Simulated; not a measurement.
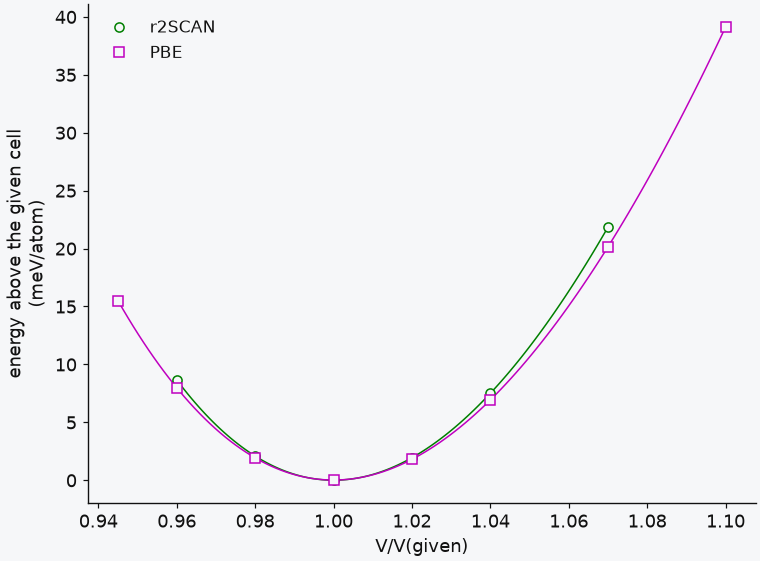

Figure. Energy above the given cell against V/V(given), with one curve for each functional, for CaO (space group Fm-3m).

Settings that differ: r2SCAN: wave cutoff 500 eV, k mesh 8×8×8; PBE: wave cutoff 420 eV, k mesh 12×12×12; V(given) differs: r2SCAN 13.78 Å³/atom, PBE 14.09 Å³/atom.

The fitted equilibrium volumes, smallest first, are r2SCAN 13.78, PBE 14.09 Å³/atom. The fitted bulk moduli, smallest first, are PBE 105, r2SCAN 117 GPa.

Computed with an electronic-structure code: plane-wave density functional theory, PAW datasets, Gaussian smearing 0.05 eV: equation of state, the given cell scaled in volume with shape and atoms relaxed at each volume (as far as symmetry leaves them free); third-order Birch-Murnaghan fit. All runs: no spin polarisation.

PAW set soft_2; symmetry use detected.

Time and hardware: 14 of the runs behind this (inputs of 2 atoms) took 0.94 to 7.8 s of wall time each (median 1.2 s), on 2 threads of Arm Neoverse V1. The hosts were shared, and the program was a development build.
